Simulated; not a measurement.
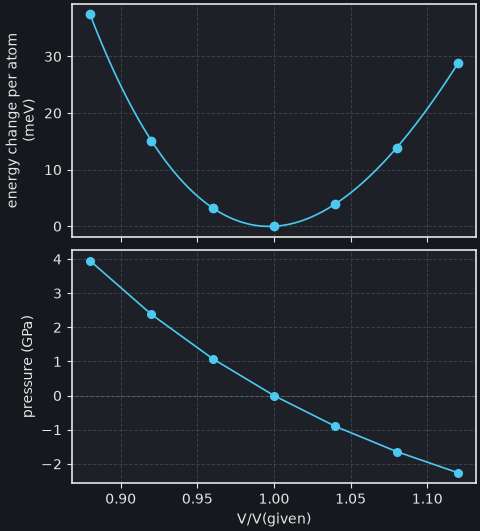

**Figure.** Energy change per atom and pressure against V/V(given) for Yb, space group P6_3/mmc (No. 194).

V(given) is 29.66 Å³/atom.

A third-order Birch–Murnaghan fit gives V0 = 29.57 Å³/atom, B0 = 24.5 GPa and B′ = 3.6. The energy change per atom is 37.42 meV at V/V(given) 0.88 and 28.77 meV at 1.12; the lowest computed point is at V/V(given) 1.00 (0.00 meV), and no other minimum shows. The pressure falls from 3.95 GPa at V/V(given) 0.88 to −2.26 GPa at 1.12, and changes sign near 1.00.

Method: plane-wave DFT, scalar-relativistic PAW made under PBE with cores redone for the functional, no dispersion; the given relaxed cell is scaled uniformly, energy at zero smearing counts from the unscaled cell, pressure at the given Fermi-Dirac smearing is positive in compression. Level: LDA, no spin polarisation.

| setting | value |
| --- | --- |
| wave cutoff | 420 eV |
| smearing width | 0.1 eV |
| k mesh | 12×12×3 |

Cell as given: a = 3.476 Å, b = 3.476 Å, c = 11.340 Å, α = 90.00°, β = 90.00°, γ = 120.00°; 4 atoms.

One of the inputs:
```
crystal:
  lattice:
    - [3.4286623306, 0.0, 0.0]
    - [-1.7143311653, 2.9693086793, 0.0]
    - [0.0, 0.0, 11.186867051]
  atoms:
    - { symbol: Yb, position: [1.0, 1.0, 0.0] }
    - { symbol: Yb, position: [1.0, 1.0, 0.5] }
    - { symbol: Yb, position: [0.3333333333, 0.6666666667, 0.25] }
    - { symbol: Yb, position: [0.6666666667, 0.3333333333, 0.75] }
hamiltonian:
  xc: lda
  pseudopotentials:
    kind: paw
    paw:
      Yb: "pseudopotentials/Yb.paw"
basis:
  ecutwfc: 420
  fft_grid_basis: typed
kpoints:
  mp_grid: { grid: [12, 12, 3], shift: [0, 0, 0] }
magnetization:
  spin_polarized: false
scf:
  occupations: { method: fermi_dirac, width: 0.1 }
  lower_state_search: "off"
output:
  stress: true
```

Run times: 7 timed runs behind this (inputs of 4 atoms) took 5.5 to 11 s of wall time each (median 7.1 s), on 2 threads of Arm Neoverse V2. The hosts were shared, so the times are rough. The program was a development build.
